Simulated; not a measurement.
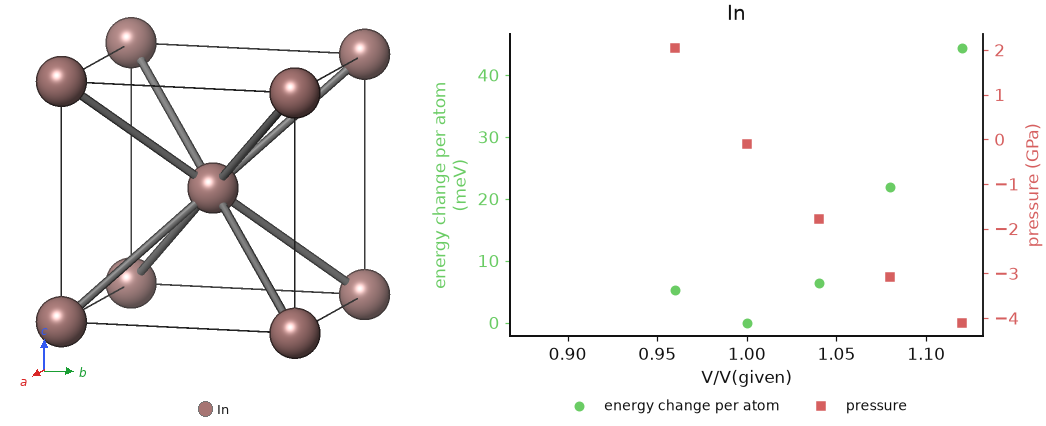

The plot gives the computed energy change per atom and pressure against V/V(given) for In, space group Im-3m (No. 229). The conventional cell is drawn beside the plot.

Cell as given: a = 3.185 Å, b = 3.185 Å, c = 3.185 Å, α = 109.47°, β = 109.47°, γ = 109.47°; 1 atom.

Computed with an electronic-structure code: plane-wave DFT, scalar-relativistic PAW made under PBE with cores redone for the functional, no dispersion; the given relaxed cell is scaled uniformly, energy at zero smearing counts from the unscaled cell, pressure at the given Fermi-Dirac smearing is positive in compression. Level: LDA, no spin polarisation.

wave cutoff 420 eV; smearing width 0.1 eV; k mesh 14×14×14.

V(given) is 24.87 Å³/atom.

The points at V/V(given) 0.88 and 0.92 are left out of the plot. What values does the calculation give there?

```
V/V(given)  energy change per atom (meV)  pressure (GPa)
      0.88                         65.90            8.46
      0.92                         25.69            4.84
```

Timing: 7 timed runs behind this needed 0.92 to 1.5 s of wall time each (median 1.2 s), on 2 threads (processor not recorded). The program was a development build.
